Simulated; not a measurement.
# Single-point calculation, with input and output: Co (part 2 of 2)

The same run, continued: Co (Fm-3m, 2 atoms in the cell); DFT r2SCAN, scalar-relativistic, plane waves, PAW, spin-polarised; cutoff 500 eV, 20×20×10 k-mesh, Gaussian smearing of 0.05 eV, collinear spins. The structure was built on a prototype by a generator; it need not be a known phase. It belongs to a series of runs on one base structure; here: antiferromagnetic, doubled cell, propagation vector (0, 1/2, 1/2).

Geometry of the input (Å; fractional positions):
```
0.0000  1.7562  1.7562
3.5125  1.7562  1.7562
3.5125  3.5125  0.0000
Co 0.0000  0.0000  0.0000
Co 0.0000  -0.0000  0.5000
```

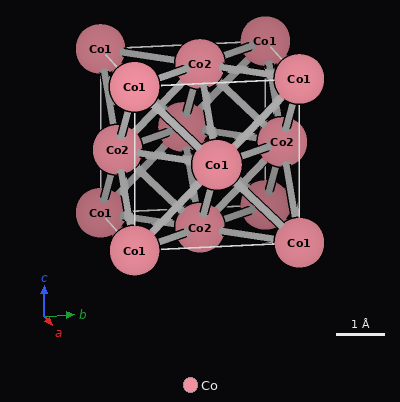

**Figure 1.** The input geometry (ball-and-stick view of the cell 2 times as large as that of the calculation, set on its symmetry axes, seen slightly off an axis; atoms are numbered from 1 in the order of the input).

What the program printed, continued:
```
SCF iter   1: F=—  HF=-10262.243156 eV  |F-HF|=—  |Δ(HF+E_count)|=         —  Δρ=1.10e-5 (↑1.10e-5 ↓1.10e-5)  dr2=4.76e-8  dr2_τ=7.98e-10  dr2_m=6.81e-9  M=-0.000 μB ∫|m|=3.484 μB  ethr=2.94e-10  ⟨swp⟩=1.6  Hψ=155496  notcnv=0
SCF iter   2: F=—  HF=-10262.414742 eV  |F-HF|=—  |Δ(HF+E_count)|=   1.72e-1  Δρ=5.55e-2 (↑3.66e-2 ↓5.55e-2)  dr2=1.39e0  dr2_τ=4.54e-3  dr2_m=5.36e-2  M=-0.201 μB ∫|m|=3.100 μB  ethr=2.94e-6  ⟨swp⟩=1.1  Hψ=93183  notcnv=0
SCF iter   3: F=—  HF=-10262.337200 eV  |F-HF|=—  |Δ(HF+E_count)|=   7.75e-2  Δρ=2.49e-3 (↑1.37e-3 ↓2.49e-3)  dr2=1.09e-3  dr2_τ=5.14e-5  dr2_m=4.30e-4  M=-0.008 μB ∫|m|=3.161 μB  ethr=2.94e-6  ⟨swp⟩=1.4  Hψ=60790  notcnv=0
SCF iter   4: F=—  HF=-10262.337472 eV  |F-HF|=—  |Δ(HF+E_count)|=   2.72e-4  Δρ=8.44e-5 (↑4.98e-5 ↓8.44e-5)  dr2=5.30e-7  dr2_τ=7.94e-8  dr2_m=6.04e-7  M=-0.026 μB ∫|m|=3.149 μB  ethr=2.94e-6  ⟨swp⟩=1.1  Hψ=47507  notcnv=0
this SCF's setup event announced max_iter 4: a cap that the engine derives, which gives way to 182 iterations because this look along open shells stands lower than the state that it set out from. From here on the SCF can send more iterations than it announced.
SCF iter   5: F=—  HF=-10262.337473 eV  |F-HF|=—  |Δ(HF+E_count)|=   1.19e-6  Δρ=1.46e-5 (↑1.06e-5 ↓1.46e-5)  dr2=4.67e-8  dr2_τ=8.91e-10  dr2_m=6.88e-9  M=-0.027 μB ∫|m|=3.148 μB  ethr=2.94e-10  ⟨swp⟩=2.5  Hψ=55356  notcnv=0
SCF iter   6: F=-10262.337473 eV  HF=-10262.337473 eV  |F-HF|=2.01e-8  |Δ(HF+E_count)|=   9.57e-9  Δρ=6.65e-6 (↑6.65e-6 ↓6.63e-6)  dr2=1.97e-8  dr2_τ=1.04e-10  dr2_m=8.99e-10  M=-0.027 μB ∫|m|=3.148 μB  ethr=2.94e-10  ⟨swp⟩=1.1  Hψ=45071  notcnv=0
SCF iter   7: F=-10262.337473 eV  HF=-10262.337473 eV  |F-HF|=2.03e-8  |Δ(HF+E_count)|=  2.18e-11  Δρ=6.75e-6 (↑6.75e-6 ↓6.65e-6)  dr2=1.99e-8  dr2_τ=1.16e-10  dr2_m=9.07e-10  M=-0.027 μB ∫|m|=3.148 μB  ethr=5.81e-11  ⟨swp⟩=1.0  Hψ=48758  notcnv=0
SCF 3 converged in 7 iterations: F = -10262.337473 eV  dr2 = 1.99e-8
the translation (0, 0, 0.5) carries every atom to within crystal.symmetry.tolerance of an atom of its element with the starting moment reversed, but both spin channels are solved: the run starts from a saved state that isn't shown to keep it, or this solve from the single point that its walk made first
iter 1 solved again at ethr=5.81e-11 eV; its pass at ethr=3.10e-3 eV (dr2=1.97e-8 eV) is discarded
SCF iter   1: F=-10262.337473 eV  HF=-10262.337473 eV  |F-HF|=2.03e-8  |Δ(HF+E_count)|=         —  Δρ=6.74e-6 (↑6.74e-6 ↓6.65e-6)  dr2=1.99e-8  dr2_τ=1.17e-10  dr2_m=9.05e-10  M=-0.027 μB ∫|m|=3.148 μB  β_m=1.20  ethr=5.81e-11  ⟨swp⟩=1.1  Hψ=69035  notcnv=0
preconditioner: auto → none  [metal: Δε(μ)=0.001 eV  Ē_g=9.965 eV  σ=0.050 eV  W_gap=0.01  n_scr=6 (ndim 8)  ℏωp=33.8 eV  f_vac=0.000  D(μ)=1.51/eV (n_scr^D=14)]
SCF iter   2: F=-10262.337473 eV  HF=-10262.337473 eV  |F-HF|=2.20e-7  |Δ(HF+E_count)|=   1.26e-8  Δρ=2.24e-5 (↑1.59e-5 ↓2.24e-5)  dr2=2.48e-7  dr2_τ=4.54e-10  dr2_m=1.06e-8  M=-0.027 μB ∫|m|=3.148 μB  β_m=1.20  ethr=5.81e-11  ⟨swp⟩=5.6  Hψ=55707  notcnv=0  κ⁻¹=1.0e0(r=1)
SCF iter   3: F=-10262.337473 eV  HF=-10262.337473 eV  |F-HF|=3.18e-10  |Δ(HF+E_count)|=   1.43e-8  Δρ=7.71e-7 (↑7.71e-7 ↓7.28e-7)  dr2=6.22e-10  dr2_τ=1.24e-11  dr2_m=2.67e-12  M=-0.027 μB ∫|m|=3.148 μB  ethr=5.81e-11  ⟨swp⟩=2.1  Hψ=50998  notcnv=0
SCF 4 converged in 3 iterations: F = -10262.337473 eV  dr2 = 6.22e-10
Symmetry: 4 space group operations
k-points: 1112 of 4000
the translation (0, 0, 0.5) carries every atom to within crystal.symmetry.tolerance of an atom of its element with the starting moment reversed, but both spin channels are solved: the run starts from a saved state that isn't shown to keep it, or this solve from the single point that its walk made first
iter 1 solved again at ethr=1.83e-12 eV; its pass at ethr=2.94e-6 eV (dr2=6.21e-10 eV) is discarded
SCF iter   1: F=-10262.337473 eV  HF=-10262.337473 eV  |F-HF|=3.11e-10  |Δ(HF+E_count)|=         —  Δρ=7.72e-7 (↑7.72e-7 ↓7.27e-7)  dr2=6.21e-10  dr2_τ=1.25e-11  dr2_m=2.68e-12  M=-0.027 μB ∫|m|=3.148 μB  ethr=1.83e-12  ⟨swp⟩=1.0  Hψ=260119  notcnv=0
SCF iter   2: F=-10262.337473 eV  HF=-10262.337473 eV  |F-HF|=4.06e-8  |Δ(HF+E_count)|=   2.80e-9  Δρ=9.39e-6 (↑7.26e-6 ↓9.39e-6)  dr2=4.59e-8  dr2_τ=1.45e-10  dr2_m=1.91e-9  M=-0.027 μB ∫|m|=3.148 μB  ethr=1.83e-12  ⟨swp⟩=1.1  Hψ=211251  notcnv=0
SCF 5 converged in 2 iterations: F = -10262.337473 eV  dr2 = 4.59e-8
WARN: an SCF from ferromagnetic starting moments (-1.66, -1.66 Bohr magnetons, atom by atom) was not made, by what the run has read of turns of its moments that order reads lower: the deck asks for what bars it, or types moments that do (magnetization.spin_polarized, in the input reference, names some of the keys), or the run goes by scf.lower_state_search: light, the default, which as a rule tries one only behind a close that has lost an order of both signs, or on which an open d or half-filled 4f shell of a PAW file has lost a moment that was set nearer to Hund's than to what is left; or, under a Hubbard U, one that names an f shell that the input leaves bare beside given moments, or a larger moment for a shell of low spin that is given one. standard, with a start from the atoms, tries one behind each close (in a relaxation, ahead of its steps or at their end). To set out from that order, type those moments (crystal.atoms[].spin; where shells were raised to Hund's moment, beside crystal.symmetry.detect: false) under scf.lower_state_search: light. The bands of the close that named these starting moments, or of the one ahead of a search that led to it (under cold or Methfessel-Paxton smearing those of the Gaussian ahead of it) read a cost of -298.19 meV for the turn to them, carried on from a small turn (-298.19 by the pairs of d shells alone)
SCF converged after 3 iterations
Magnetization: -0.0269 μB (16.9866 up, 17.0134 down)
Absolute magnetization: 3.1469 μB (∫|ρ↑−ρ↓|, with the PAW one-centre terms)
Spin contamination: 1.6746 ħ² per cell (⟨S²⟩ above its minimum at these occupations)
Per-site moments (μB) at R_I (Å): [(1.5344816264148906, 1.0245282229730546), (-1.4971795260337508, 1.0245282229730546)]
Free energy (F): -10262.337473 eV
Harris-Foulkes:  -10262.337473 eV  (|F-HF|=3.18e-10)
Internal energy: -10262.335590 eV  (E = F + TS)
E sigma→0 (E₀):  -10262.336532 eV
Entropy (-TS):   -0.001883 eV (-0.942 meV/atom)
Fermi energy:    18.925028 eV
--- Per-component energies (eV) ---
  E_band       = -532.897754
  E_kinetic    = 908.042696
  E_local      = -5668.391333  (includes V_loc(G=0)·N_el)
  E_nonlocal   = 915.231534
  E_hartree    = 2379.509513
  E_xc         = -315.117121
  E_vxc        = -459.513589  (∫ρ·V_xc dr)
  E_paw        = -3049.005713  (= ΣΔE_a)
  E_vpaw       = -1016.645420  (= ΣTr[D̂ρ^β])
  E_aug_tail   = 0.000072  (compensation charges beyond the density's cutoff)
  E_vtau       = 29.360232  (kinetic-family band-sum trace: ∫τ·v_τ [+ j·A + Jᵃ·Aᵃ] dr)
  E_ewald      = -5432.014824
  E_core_change = -0.590412  (= ΣΔE_core)
  E_smearing   = -0.001883  (= −TS)
  E_closure    = 0.000000  (closes the sum)
  Σ components = -10262.337473   (vs F -10262.337473, Δ=0.00e0)
--- Forces (eV/Å), atoms counted from 1 ---
  atom   1  Co     0.00000000     0.00000000    -0.00000000
  atom   2  Co     0.00000000     0.00000000     0.00000000
  max |Σ_I F_I| component: 1.17e-29 eV/Å
--- Stress (GPa, compression-positive) ---
        8.854797       0.000000       0.000000
        0.000000       0.134140       0.000000
        0.000000      -0.000000       0.134140
  P = ⅓ Tr σ = 3.0410 GPa (30.410 kbar)
--- Band table (eV; the first three rows and the last of 732) ---
  k-point 0 ↑: bands = ["-81.1245", "-78.6068", "-42.9369", "-42.9369", "-42.7582", "-40.5628", "-40.3668", "-40.3668", "9.1273", "14.0556", "14.1229", "15.9098", "15.9098", "16.5914", "17.0295", "18.6630", "18.6630", "19.1402", "20.7609", "21.2686", "29.4200", "34.2284", "34.2284"]
  k-point 1 ↑: bands = ["-81.1227", "-78.6050", "-42.9534", "-42.9354", "-42.7554", "-40.5621", "-40.3855", "-40.3654", "9.4047", "14.1800", "14.2499", "15.8014", "15.9635", "16.6757", "16.9439", "18.0677", "18.6225", "19.1583", "20.6299", "22.1518", "29.4313", "32.1198", "34.6662"]
  k-point 2 ↑: bands = ["-81.1181", "-78.6002", "-42.9966", "-42.9314", "-42.7481", "-40.5602", "-40.4347", "-40.3621", "10.2082", "14.4146", "14.6807", "15.5173", "16.1135", "16.7251", "16.8822", "17.1632", "18.5067", "19.2324", "20.3067", "23.9188", "28.3636", "29.9047", "35.9023"]
  k-point 365 ↓: bands = ["-80.9925", "-78.6932", "-42.9325", "-42.9325", "-42.7822", "-40.6239", "-40.6239", "-40.5899", "12.9815", "13.6768", "14.6544", "14.6544", "17.9780", "18.3050", "18.7315", "19.7996", "19.7996", "19.8702", "20.9884", "20.9884", "28.8608", "28.9882", "33.7736"]
--- Löwdin populations: 2 sites ---
  site symbol       q [e]    m [muB]
     0     Co     16.7834     1.4999
     1     Co     16.7285    -1.4943
  spilling = 0.014357 (of n_electrons = 34.000000)
```

File populations.tsv:
```
# site	symbol	l	j	q_up	q_dn
# orbitals = lowdin
# n_electrons = 34.000000
# spilling = 0.014357
0	Co	0_3S	-	0.993381	0.993951
0	Co	0_4S	-	0.487752	0.490076
0	Co	1_3P	-	2.998761	2.998783
0	Co	2_3D	-	4.661745	3.158958
1	Co	0_3S	-	0.993944	0.993479
1	Co	0_4S	-	0.476410	0.507720
1	Co	1_3P	-	2.998592	2.998802
1	Co	2_3D	-	3.148127	4.611382
```

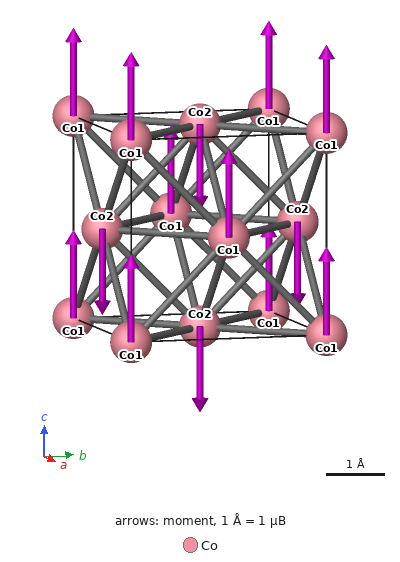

**Figure 2.** Magnetic moments of the sites as pink arrows (ball-and-stick view of the cell 2 times as large as that of the calculation, set on its symmetry axes, seen slightly off an axis; atoms are numbered from 1 in the order of the input); small moments hardly show. The run is collinear, so the axis drawn is arbitrary. Site moments: Co1 (1.53 μB); Co2 (−1.50 μB). They are counted near the atoms and needn't add up to the moment of the cell.

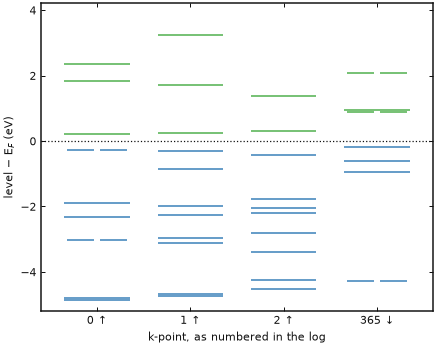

**Figure 3.** Kohn–Sham levels near the Fermi level (dotted) at the few k-points that the log prints; levels within 0.02 eV of each other stand side by side. The system is metallic on the full mesh.

The r2SCAN single point behind this (2 atoms in its input) took 5.5 min on 2 threads (processor not recorded). The program was a development build.
